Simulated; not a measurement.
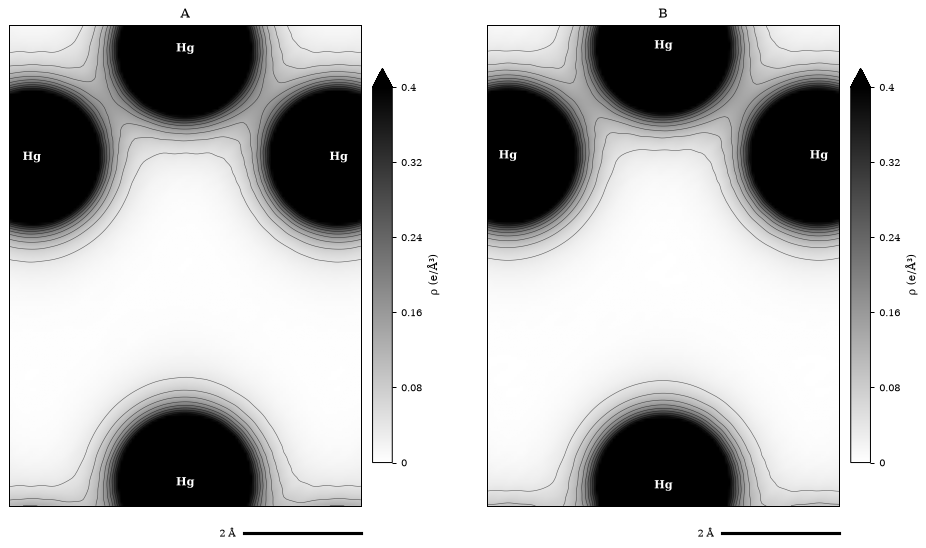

Hg. The valence electron density of two cells that differ in size, on the (101̄) plane of each (indices in the axes of the calculation cell), at one length scale and on one colour scale: B has 53.4 Å³ an atom and A 51.2.

Level of theory: DFT, PBE, plane waves (420 eV) with PAW, scalar-relativistic.

In a PAW calculation such maps are meaningful between the atoms, not at the nuclei.

What changes from the larger cell to the smaller?

From the larger cell to the smaller, the shortest Hg–Hg contact goes from 3.26 to 3.22 Å, and the density at its midpoint from 0.14 to 0.15 e/Å³.

Of two timed runs behind this, the shorter took 7 s of wall time and the longer 11 s, on one thread of Intel Xeon Platinum 8259CL (Skylake/Cascade Lake). Shared hosts; development build.
